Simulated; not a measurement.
Geometry relaxation of TiAl (part 2 of 2)

The same run, continued: TiAl (P6/mmm, 6 atoms in the cell); DFT PBE, scalar-relativistic, plane waves, PAW, no spin polarisation; cutoff 420 eV, 6×6×4 k-mesh, Gaussian smearing of 0.1 eV. The structure was built on a prototype by a generator; it need not be a known phase. It belongs to a series of runs on one base structure; here: CoSn type (P6/mmm, No. 191).

Geometry of the input (Å; fractional positions):
```
5.1285  0.0000  0.0000
-2.5642  4.4414  0.0000
0.0000  0.0000  4.1377
Ti 0.5000  0.0000  0.0000
Ti 0.5000  0.5000  0.0000
Ti -0.0000  0.5000  0.0000
Al 0.0000  0.0000  0.0000
Al 0.3333  0.6667  0.5000
Al 0.6667  0.3333  0.5000
```

What the program printed, continued:
```
SCF iter   1: F=—  HF=-9110.517745 eV  |F-HF|=—  |Δ(HF+E_count)|=         —  Δρ=7.47e-4  dr2=2.37e-3  ethr=6.44e-6  ⟨swp⟩=2.6  Hψ=3235  notcnv=0
preconditioner: auto → Kerker (q_TF=auto, 2.307 Å⁻¹)  [metal: Δε(μ)=0.017 eV  Ē_g=3.378 eV  σ=0.100 eV  W_gap=0.10  n_scr=26 (ndim 8)  ℏωp=15.3 eV  f_vac=0.006  D(μ)=6.11/eV (n_scr^D=70)]
SCF iter   2: F=—  HF=-9110.517461 eV  |F-HF|=—  |Δ(HF+E_count)|=   2.84e-4  Δρ=3.74e-4  dr2=7.11e-4  ethr=5.28e-6  ⟨swp⟩=1.0  Hψ=609  notcnv=0
SCF iter   3: F=—  HF=-9110.517310 eV  |F-HF|=—  |Δ(HF+E_count)|=   1.51e-4  Δρ=1.12e-4  dr2=6.07e-5  ethr=1.58e-6  ⟨swp⟩=2.1  Hψ=748  notcnv=0
SCF iter   4: F=—  HF=-9110.517301 eV  |F-HF|=—  |Δ(HF+E_count)|=   9.34e-6  Δρ=5.49e-5  dr2=8.73e-6  ethr=1.35e-7  ⟨swp⟩=2.0  Hψ=805  notcnv=0
SCF iter   5: F=—  HF=-9110.517302 eV  |F-HF|=—  |Δ(HF+E_count)|=   1.81e-6  Δρ=2.22e-5  dr2=9.39e-7  ethr=1.94e-8  ⟨swp⟩=2.0  Hψ=812  notcnv=0
SCF iter   6: F=-9110.517303 eV  HF=-9110.517303 eV  |F-HF|=5.73e-8  |Δ(HF+E_count)|=   5.43e-7  Δρ=4.51e-6  dr2=3.52e-8  ethr=1.33e-9  ⟨swp⟩=5.6  Hψ=2306  notcnv=0
SCF 7 converged in 6 iterations: F = -9110.517303 eV  dr2 = 3.52e-8
  greatest PAW one-centre occupation: 0.999 electrons in one spin orbital (limit 2), on the Ti atom at site 0 (counted from 0), in its partial waves of l = 0
relax step   7: F+E_penalty+E_count = -9110.51730307 eV  Δ(F+E_penalty+E_count) = -2.818e-3 eV  max|allowed force component| = 1.002e-17 eV/Å  Δτ_max = 0.0000 Å  P = +0.011 GPa  Ω = 122.961 Å³  energy of the carried Pulay correction = -2.313e-4 eV  (6 SCF iters, dr2 threshold 6.00e-7 eV, accepted)
iter 1 solved again at ethr=3.09e-7 eV; its pass at ethr=3.10e-3 eV (dr2=1.39e-4 eV) is discarded
SCF iter   1: F=—  HF=-9110.517525 eV  |F-HF|=—  |Δ(HF+E_count)|=         —  Δρ=4.94e-5  dr2=1.05e-7  ethr=3.09e-7  ⟨swp⟩=3.4  Hψ=4167  notcnv=0
eigensolver tolerance schedule: the retry pair's looser diagonalisation over-reported the residual by 1316.32 of it (diagonalisation noise at 0.15 of the residual, at the tolerance the schedule requests for it); recorded, not acted on — ethr = c·dr2/N_el stays at c = 1.0e-1
preconditioner: auto → Kerker (q_TF=auto, 2.307 Å⁻¹)  [metal: Δε(μ)=0.018 eV  Ē_g=3.374 eV  σ=0.100 eV  W_gap=0.10  n_scr=26 (ndim 8)  ℏωp=15.3 eV  f_vac=0.005  D(μ)=6.12/eV (n_scr^D=70)]
SCF iter   2: F=—  HF=-9110.517545 eV  |F-HF|=—  |Δ(HF+E_count)|=   2.01e-5  Δρ=2.51e-5  dr2=3.83e-8  ethr=2.34e-10  ⟨swp⟩=3.0  Hψ=1175  notcnv=0
SCF iter   3: F=—  HF=-9110.517553 eV  |F-HF|=—  |Δ(HF+E_count)|=   8.44e-6  Δρ=2.87e-6  dr2=1.04e-8  ethr=8.51e-11  ⟨swp⟩=2.0  Hψ=792  notcnv=0
iter 4 did not close the SCF: its close was put off for the readings that it lacked (scf_convergence_deferred on its scf_iter line)
SCF iter   4: F=-9110.517553 eV  HF=-9110.517553 eV  |F-HF|=8.75e-9  |Δ(HF+E_count)|=   6.00e-8  Δρ=1.18e-6  dr2=3.10e-9  ethr=2.31e-11  ⟨swp⟩=2.0  Hψ=787  notcnv=0
iter 5 did not close the SCF: its close was put off for the readings that it lacked (scf_convergence_deferred on its scf_iter line)
SCF iter   5: F=-9110.517553 eV  HF=-9110.517553 eV  |F-HF|=3.64e-11  |Δ(HF+E_count)|=   9.67e-9  Δρ=3.08e-7  dr2=2.07e-10  ethr=6.89e-12  ⟨swp⟩=2.0  Hψ=817  notcnv=0
SCF iter   6: F=-9110.517553 eV  HF=-9110.517553 eV  |F-HF|=0.00e0  |Δ(HF+E_count)|=  6.00e-11  Δρ=1.75e-7  dr2=3.80e-11  ethr=1.00e-12  ⟨swp⟩=2.2  Hψ=1669  notcnv=0
SCF 8 converged in 6 iterations: F = -9110.517553 eV  dr2 = 3.80e-11
relax step   8: F+E_penalty+E_count = -9110.51755345 eV  Δ(F+E_penalty+E_count) = -2.504e-4 eV  max|allowed force component| = 2.621e-17 eV/Å  Δτ_max = 0.0000 Å  P = +0.009 GPa  Ω = 122.961 Å³  stress off target by 6.90e-2 GPa  SCF on the basis re-selected at this cell (its energy is not comparable with the rows above)  (6 SCF iters)
```

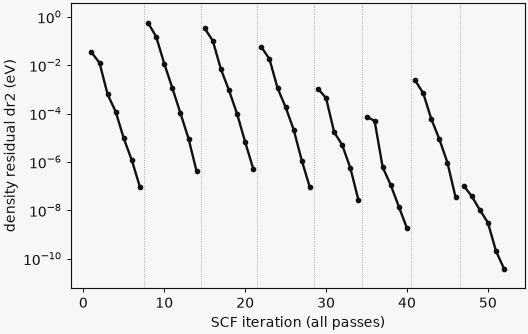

Figure 1. Convergence of the self-consistent field: density residual dr2 against the SCF iteration. The dotted lines part the SCF passes of the relaxation: geometry steps, rejected trials and re-solves on a re-selected basis. The 8 passes take 6 to 7 iterations each, 52 in all.

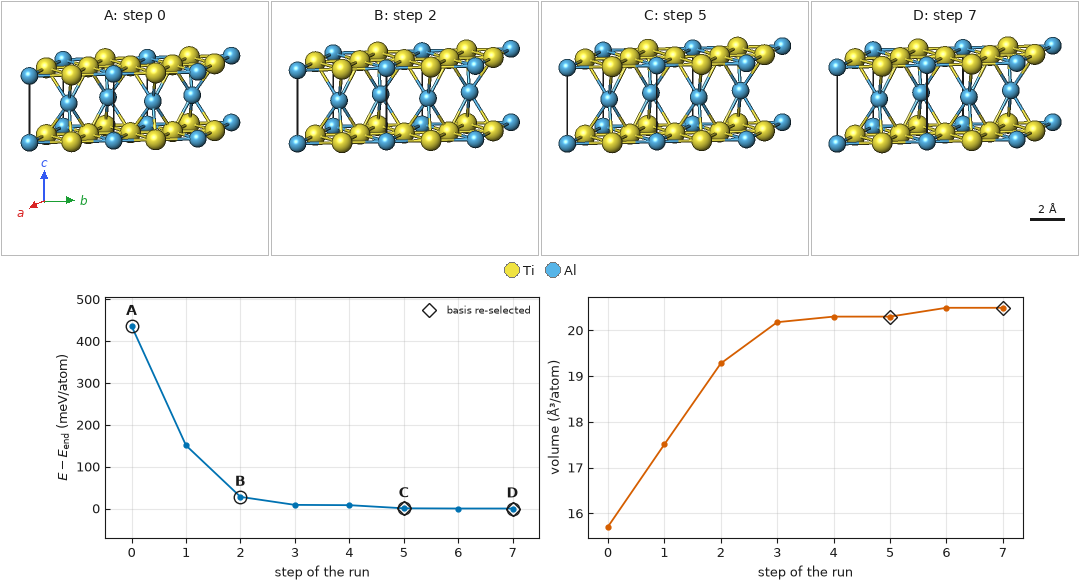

Figure 2. Frames of the relaxation (ball-and-stick view of the cell of the calculation, repeated 1 × 2 × 1, seen slightly off an axis) above the curves, on which the letters mark them (the first geometry is step 0 here and step 1 in the log).

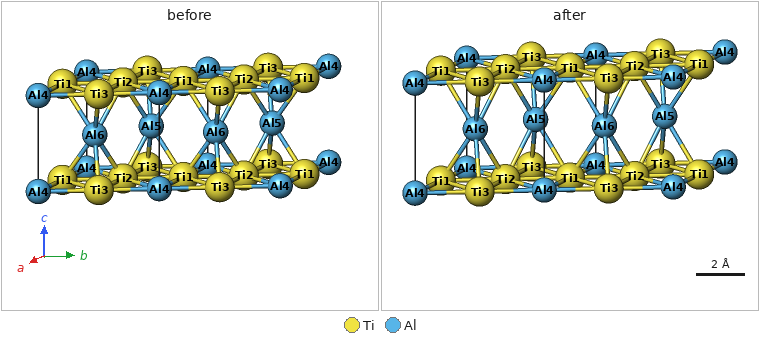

Figure 3. Before (left) and after (right) the relaxation, at one scale (ball-and-stick view of the cell of the calculation, repeated 1 × 2 × 1, seen slightly off an axis). The atoms keep their places relative to the cell (all moves are under 0.005 Å). Cell: a = b 5.128 → 5.475 Å (+6.7 %), c 4.138 → 4.737 Å (+14.5 %). Volume +30.5 %. Among the contacts that change: Ti1–Al5 2.544 → 2.848 Å, Ti1–Al4 2.564 → 2.737 Å, Ti1–Ti2 2.564 → 2.737 Å. Among the angles that change: Ti1–Al5–Ti1 108.8° → 112.6°, Ti1–Al5–Ti2 60.5° → 57.5°. The space group stays P6/mmm (No. 191). After 5 geometry steps the energy has fallen by 436 meV per atom. All forces vanish by symmetry, so only the cell relaxes. The pressure goes from 33.23 to 0.01 GPa. 1 further SCF at an unchanged geometry re-selected the plane-wave basis for the new cell. The energy change given includes the shifts at the re-selections in mid-walk, which come without any move. A last SCF at the same geometry on a re-selected plane-wave basis shifts the energy by next to nothing (0.0 meV per atom). (Atoms are counted from 1 in the order of the input.)

```
basis re-selected at this cell: Δ(F+E_penalty+E_count) = -2.504e-4 eV, ΔP = -0.002 GPa vs the last step (what re-selecting the basis moved, of the pressure what is left beyond the Pulay correction that the steps carried, after the strain that the cell walked since its last selection, with what the two solves' SCF thresholds leave and, on support functions, any second-order correction that the steps lacked; it is no measure of the basis error at this ecutwfc). This SCF's stress stands 6.90e-2 GPa from its target on what of the cell is left free (relax.cell.stress_tol is 4.00e-1 GPa) and its largest allowed force component is 2.62e-17 eV/Å (relax.f_tol is 4.00e-2 eV/Å): within both
SCF converged after 6 iterations
Free energy (F): -9110.517553 eV
Harris-Foulkes:  -9110.517553 eV  (|F-HF|=0.00e0)
Internal energy: -9110.486934 eV  (E = F + TS)
E sigma→0 (E₀):  -9110.502244 eV
Entropy (-TS):   -0.030619 eV (-5.103 meV/atom)
Fermi energy:    7.794316 eV
--- Per-component energies (eV) ---
  E_band       = -624.962196
  E_kinetic    = 882.483005
  E_local      = -4158.058417  (includes V_loc(G=0)·N_el)
  E_nonlocal   = 58.789809
  E_hartree    = 1783.113875
  E_xc         = -408.302445
  E_vxc        = -448.251652  (∫ρ·V_xc dr)
  E_paw        = -4546.482001  (= ΣΔE_a)
  E_vpaw       = -526.152918  (= ΣTr[D̂ρ^β])
  E_aug_tail   = 0.000380  (compensation charges beyond the density's cutoff)
  E_ewald      = -2722.031140
  E_smearing   = -0.030619  (= −TS)
  E_closure    = -0.000000  (closes the sum)
  Σ components = -9110.517553   (vs F -9110.517553, Δ=0.00e0)
--- Forces (eV/Å), atoms counted from 1 ---
  atom   1  Ti     0.00000000     0.00000000     0.00000000
  atom   2  Ti     0.00000000    -0.00000000     0.00000000
  atom   3  Ti     0.00000000    -0.00000000     0.00000000
  atom   4  Al    -0.00000000     0.00000000     0.00000000
  atom   5  Al    -0.00000000     0.00000000    -0.00000000
  atom   6  Al     0.00000000     0.00000000     0.00000000
  max |Σ_I F_I| component: 9.25e-18 eV/Å
--- Stress (GPa, compression-positive) ---
       -0.020607       0.000000       0.000000
        0.000000      -0.020607       0.000000
        0.000000       0.000000       0.069028
  P = ⅓ Tr σ = 0.0093 GPa (0.093 kbar)
--- Band table (eV; the first three rows and the last of 21) ---
  k-point 0: bands = ["-48.7165", "-48.5940", "-48.5940", "-25.3734", "-25.1502", "-25.1502", "-25.0048", "-24.8942", "-24.8942", "-24.7575", "-24.5789", "-24.5789", "0.3045", "3.5223", "5.8357", "5.8506", "5.9053", "5.9618", "5.9618", "6.8579", "7.3750", "7.3750", "7.3826", "7.3826", "7.8389", "7.8389", "10.0776", "10.0776", "10.3629"]
  k-point 1: bands = ["-48.7164", "-48.5940", "-48.5940", "-25.3731", "-25.1501", "-25.1501", "-25.0063", "-24.8949", "-24.8949", "-24.7574", "-24.5789", "-24.5789", "0.7288", "3.1620", "4.8254", "5.0442", "6.3352", "6.3352", "7.1443", "7.1443", "7.3072", "7.3622", "7.4646", "7.4646", "8.0795", "8.0795", "10.0541", "10.0541", "10.3395"]
  k-point 2: bands = ["-48.7164", "-48.5940", "-48.5940", "-25.3727", "-25.1501", "-25.1501", "-25.0079", "-24.8955", "-24.8955", "-24.7574", "-24.5789", "-24.5789", "1.8666", "1.8940", "4.4565", "4.7657", "6.7936", "6.7936", "6.9956", "6.9956", "7.5226", "7.8074", "7.8074", "8.2414", "8.2414", "8.4019", "9.1795", "9.1795", "9.8534"]
  k-point 20: bands = ["-48.6556", "-48.6556", "-48.5941", "-25.0832", "-25.0832", "-25.0717", "-24.9519", "-24.9519", "-24.8957", "-24.8554", "-24.8554", "-24.6649", "3.1108", "3.1108", "3.4046", "4.7777", "4.7777", "5.1002", "6.8485", "6.8485", "7.6691", "7.6691", "7.7572", "8.4333", "8.4333", "9.1177", "9.3096", "9.3096", "9.3888"]
--- Relaxed structure (6 steps of the walk, 6 accepted, 2 SCFs on fresh bases) ---
  F+E_penalty+E_count = -9110.51755345 eV   max|allowed force component| = 2.621e-17 eV/Å   (the final SCF, on the basis selected at the relaxed cell)
  cell:  # Å, volume = 122.9605 Å³
    - [5.474524192200902, -3.0815464301438266e-11, 0.0]
    - [-2.737262096073764, 4.7410770240938716, 0.0]
    - [0.0, 0.0, 4.737424497247381]
  atoms:
    - { symbol: Ti, position: [0.5, 4.0389678347315804e-28, 0.0] }
    - { symbol: Ti, position: [0.5, 0.49999999999999994, 0.0] }
    - { symbol: Ti, position: [5.551115123125783e-17, 0.4999999999999999, 0.0] }
    - { symbol: Al, position: [-8.202695515955602e-35, -2.3488425267312484e-35, 0.0] }
    - { symbol: Al, position: [0.3333333333333333, 0.6666666666666666, 0.5000000000000001] }
    - { symbol: Al, position: [0.6666666666666667, 0.3333333333333333, 0.5000000000000001] }
```

Trajectory as extended XYZ (Å, eV, eV/Å), 8 frames, from step=1 to step=8:
```
6
Lattice="5.1285 0.0000 0.0000 -2.5642 4.4414 0.0000 0.0000 0.0000 4.1377" Properties=species:S:1:pos:R:3:forces:R:3 step=1 energy=-9107.90035 pressure_GPa=33.23
Ti    2.5642    0.0000    0.0000    0.0000   0.0000   0.0000
Ti    1.2821    2.2207    0.0000    0.0000   0.0000   0.0000
Ti   -1.2821    2.2207    0.0000    0.0000   0.0000   0.0000
Al    0.0000    0.0000    0.0000    0.0000   0.0000   0.0000
Al    0.0000    2.9609    2.0689    0.0000   0.0000   0.0000
Al    2.5642    1.4805    2.0689    0.0000   0.0000   0.0000
6
Lattice="5.2858 0.0000 0.0000 -2.6429 4.5777 0.0000 0.0000 0.0000 4.3412" Properties=species:S:1:pos:R:3:forces:R:3 step=2 energy=-9109.61256 pressure_GPa=16.40
Ti    2.6429    0.0000    0.0000    0.0000   0.0000   0.0000
Ti    1.3215    2.2888    0.0000    0.0000   0.0000   0.0000
Ti   -1.3215    2.2888    0.0000    0.0000   0.0000   0.0000
Al    0.0000    0.0000    0.0000    0.0000   0.0000   0.0000
Al    0.0000    3.0518    2.1706    0.0000   0.0000   0.0000
Al    2.6429    1.5259    2.1706    0.0000   0.0000   0.0000
6
Lattice="5.4217 0.0000 0.0000 -2.7108 4.6953 0.0000 0.0000 0.0000 4.5434" Properties=species:S:1:pos:R:3:forces:R:3 step=3 energy=-9110.35038 pressure_GPa=5.06
Ti    2.7108    0.0000    0.0000    0.0000   0.0000   0.0000
Ti    1.3554    2.3477    0.0000    0.0000   0.0000   0.0000
Ti   -1.3554    2.3477    0.0000    0.0000   0.0000   0.0000
Al    0.0000    0.0000    0.0000    0.0000   0.0000   0.0000
Al    0.0000    3.1302    2.2717    0.0000   0.0000   0.0000
Al    2.7108    1.5651    2.2717    0.0000   0.0000   0.0000
6
Lattice="5.4723 0.0000 0.0000 -2.7361 4.7391 0.0000 0.0000 0.0000 4.6685" Properties=species:S:1:pos:R:3:forces:R:3 step=4 energy=-9110.46527 pressure_GPa=0.68
Ti    2.7361    0.0000    0.0000    0.0000   0.0000   0.0000
Ti    1.3681    2.3696    0.0000    0.0000   0.0000   0.0000
Ti   -1.3681    2.3696    0.0000    0.0000   0.0000   0.0000
Al    0.0000    0.0000    0.0000    0.0000   0.0000   0.0000
Al    0.0000    3.1594    2.3342    0.0000   0.0000   0.0000
Al    2.7361    1.5797    2.3342    0.0000   0.0000   0.0000
6
Lattice="5.4623 0.0000 0.0000 -2.7311 4.7305 0.0000 0.0000 0.0000 4.7139" Properties=species:S:1:pos:R:3:forces:R:3 step=5 energy=-9110.46936 pressure_GPa=0.09
Ti    2.7311    0.0000    0.0000    0.0000   0.0000   0.0000
Ti    1.3656    2.3652    0.0000    0.0000   0.0000   0.0000
Ti   -1.3656    2.3652    0.0000    0.0000   0.0000   0.0000
Al    0.0000    0.0000    0.0000    0.0000   0.0000   0.0000
Al    0.0000    3.1537    2.3570    0.0000   0.0000   0.0000
Al    2.7311    1.5768    2.3570    0.0000   0.0000   0.0000
6
Lattice="5.4623 0.0000 0.0000 -2.7311 4.7305 0.0000 0.0000 0.0000 4.7139" Properties=species:S:1:pos:R:3:forces:R:3 step=6 energy=-9110.51448 pressure_GPa=0.75
Ti    2.7311    0.0000    0.0000    0.0000   0.0000   0.0000
Ti    1.3656    2.3652    0.0000    0.0000   0.0000   0.0000
Ti   -1.3656    2.3652    0.0000    0.0000   0.0000   0.0000
Al    0.0000    0.0000    0.0000    0.0000   0.0000   0.0000
Al    0.0000    3.1537    2.3570    0.0000   0.0000   0.0000
Al    2.7311    1.5768    2.3570    0.0000   0.0000   0.0000
6
Lattice="5.4745 0.0000 0.0000 -2.7373 4.7411 0.0000 0.0000 0.0000 4.7374" Properties=species:S:1:pos:R:3:forces:R:3 step=7 energy=-9110.51730 pressure_GPa=0.01
Ti    2.7373    0.0000    0.0000    0.0000   0.0000   0.0000
Ti    1.3686    2.3705    0.0000    0.0000   0.0000   0.0000
Ti   -1.3686    2.3705    0.0000    0.0000   0.0000   0.0000
Al    0.0000    0.0000    0.0000    0.0000   0.0000   0.0000
Al    0.0000    3.1607    2.3687    0.0000   0.0000   0.0000
Al    2.7373    1.5804    2.3687    0.0000   0.0000   0.0000
6
Lattice="5.4745 0.0000 0.0000 -2.7373 4.7411 0.0000 0.0000 0.0000 4.7374" Properties=species:S:1:pos:R:3:forces:R:3 step=8 energy=-9110.51755 pressure_GPa=0.01
Ti    2.7373    0.0000    0.0000    0.0000   0.0000   0.0000
Ti    1.3686    2.3705    0.0000    0.0000   0.0000   0.0000
Ti   -1.3686    2.3705    0.0000    0.0000   0.0000   0.0000
Al    0.0000    0.0000    0.0000    0.0000   0.0000   0.0000
Al    0.0000    3.1607    2.3687    0.0000   0.0000   0.0000
Al    2.7373    1.5804    2.3687    0.0000   0.0000   0.0000
```

Key numbers:

```json
{"quantity": "outcome", "value": "converged"}
{"quantity": "space group (tolerance 0.01 Å)", "value": "P6/mmm (191)"}
{"quantity": "electrons treated", "value": "45"}
{"quantity": "free energy", "value": "−9110.5176 eV"}
{"quantity": "Fermi energy", "value": "7.794 eV"}
{"quantity": "gap on the k-point mesh", "value": "none (metallic)"}
{"quantity": "pressure", "value": "0.01 GPa"}
{"quantity": "final volume", "value": "122.96 Å³"}
{"quantity": "largest force (length of the vector) at the end", "value": "under 0.001 eV/Å"}
{"quantity": "final cell", "value": "a = 5.475 Å, b = 5.475 Å, c = 4.737 Å, α = 90.00°, β = 90.00°, γ = 120.00°"}
{"quantity": "wall time", "value": "17 s"}
{"quantity": "peak memory", "value": "0.46 GiB"}
```

Hardware used: one thread of Intel Xeon 6975P-C (Granite Rapids). The host was shared, and the program was a development build.
